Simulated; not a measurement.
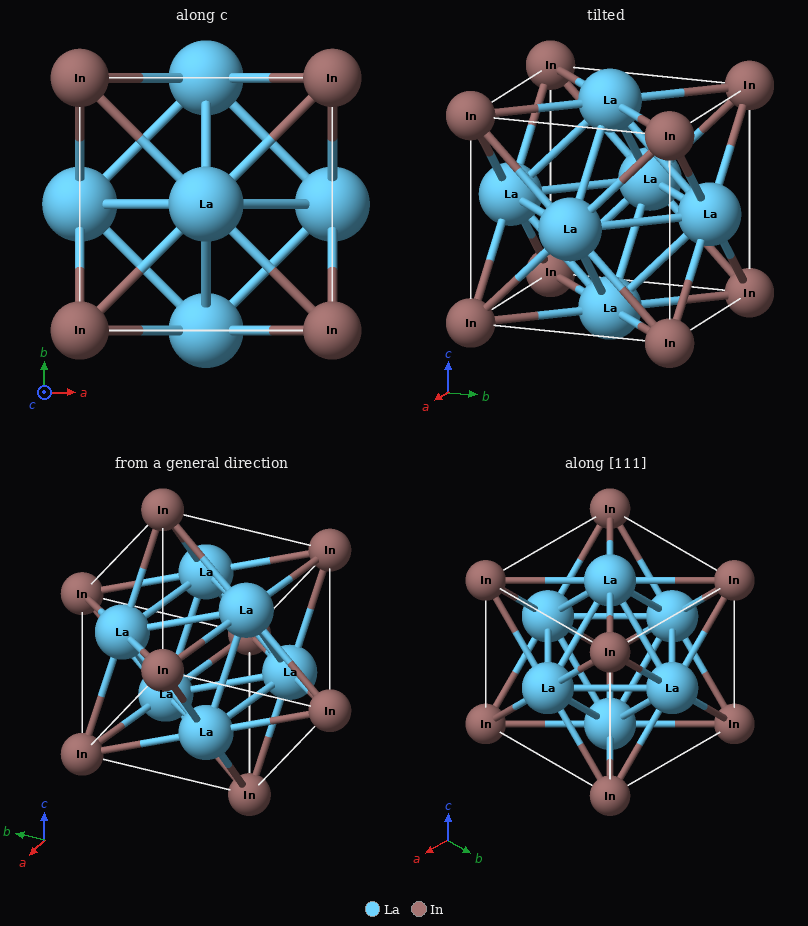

We look at a ball-and-stick model of the crystal along the c axis, slightly off an axis, from a general direction and along [111]. One conventional unit cell is framed, with atoms on its boundary repeated.

Cell dimensions are a = 5.10 Å, b = 5.10 Å, c = 5.10 Å, α = 90.00°, β = 90.00°, γ = 90.00°.

> Read off the composition.

La₃In. The cell holds 3 La, 1 In, counting shared atoms by their share.

> Give the space group.

Pm-3m (No. 221), with La on 3c and In on 1a.

> Which prototype does it follow?

Cu₃Au (L1₂) type.

> What extended units do the bonds make?

The bonds build a three-dimensional framework.

The cell started as a structure type known for this compound. Earlier steps of the study, as a rule a relaxation of our own, may have changed the cell and positions, so they can lie some per cent off the listed ones. An electronic-structure calculation with the program was run on it.

Time and hardware: the PBE single point behind this (4 atoms in its input) needed 4.4 s of wall time on 2 threads of Arm Neoverse V2, with a peak memory of 0.45 GiB. The host was shared with other jobs. The program was a development build.
